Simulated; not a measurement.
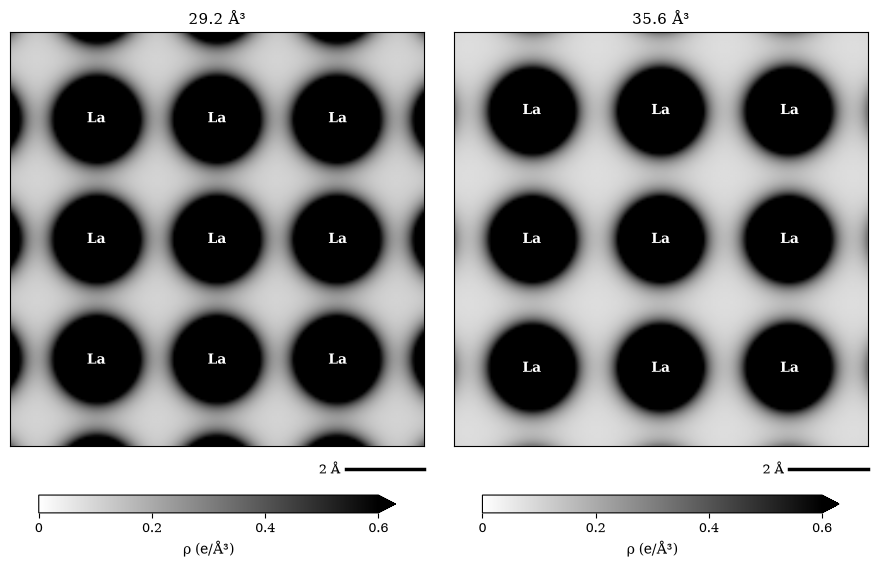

La. The valence electron density of cells scaled evenly to different volumes (given per atom above each panel), on the (010) plane of each (indices in the axes of the cell below), at one length scale and on one colour scale.

A generated structure, not necessarily the stable one; computed without spin polarisation.

All numbers below come from DFT, LDA (PW92), plane waves (420 eV) with PAW, scalar-relativistic.

The largest cell:

```
La
1.0
     3.28880    0.00000    0.00000
     0.00000    3.28880    0.00000
     0.00000    0.00000    3.28880
La
1
Direct
  0.00000 0.00000 0.00000
```

| volume (Å³/atom) | La–La contact in the plane (Å) | ρ at its midpoint (e/Å³) | pressure (GPa) | 
| --- | --- | --- | --- |
| 29.22 | 3.080 | 0.233 | 2.7 | 
| 31.76 | 3.167 | ? | ? | 
| 35.57 | 3.289 | 0.166 | −2.8 | 

Estimate the missing row, and compare with the calculation.

Answer. Over the known rows ln ρ falls by 1.62 per Å of La–La distance (the line through the two), which gives 0.202 e/Å³ at 3.167 Å; the calculation gives 0.200 e/Å³. For the pressure, a straight line in volume between the neighbouring rows gives 0.5 GPa; the calculation gives −0.1, lower because pressure rises ever faster on compression.

Run times: 3 timed runs behind this took 1.1 s of wall time each, on 2 threads of Arm Neoverse V1. The hosts were shared, so the times are rough. The program was a development build.
